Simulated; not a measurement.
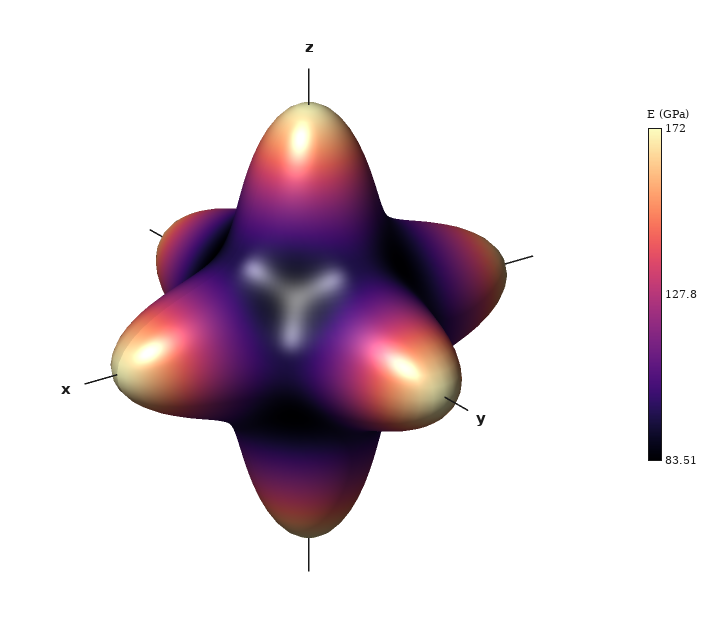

Computed with an electronic-structure code: elastic stress-strain coefficients at zero temperature from small strains of the given cell, Voigt order xx yy zz yz xz xy, Cartesian axes of the cell vectors; plane waves with PAW datasets, Γ-centred k mesh. Level: HSE06, no spin polarisation.

wave cutoff 420 eV; k mesh 10×10×10; occupations Fermi–Dirac; smearing width 0.15 eV; ions relaxed; strain amplitude 0.005.

Structure:
```yaml
crystal:
  lattice:
    - [0.00000, 2.56070, 2.56070]
    - [2.56070, 0.00000, 2.56070]
    - [2.56070, 2.56070, 0.00000]
  atoms:
    - { symbol: Ga, position: [0.00000, 0.00000, 0.00000] }
    - { symbol: P, position: [0.50000, 0.50000, 0.50000] }
```

**Figure.** Young's modulus as a surface whose radius and colour give its value in each direction for GaP, space group Fm-3m (No. 225) (cell built by us, not taken from a database).

Over all directions E runs from 84 to 172 GPa, a ratio of 2.1. E is 172 GPa along x, y and z alike, and 84 GPa along the body diagonal x + y + z. The Hill averages are K = 100 GPa and G = 43 GPa, Poisson's ratio 0.31; K/G = 2.30, above Pugh's empirical 1.75, a sign of ductile behaviour in a metal.

Limits of the calculation: bands overlap; metal sensitive to the k mesh.

Cost: the HSE06 elastic-constant run behind this (2 atoms in its input) took 5.4 min on 4 threads of Intel Xeon Platinum 8488C (Sapphire Rapids), with a peak memory of 4.5 GiB. The command was `dft run input.yaml --threads 4 --pin off --max-ram 12288MiB --backend cpu --events-out ev --progress --plain --runs-dir out`. The host was shared, and the program was a development build.
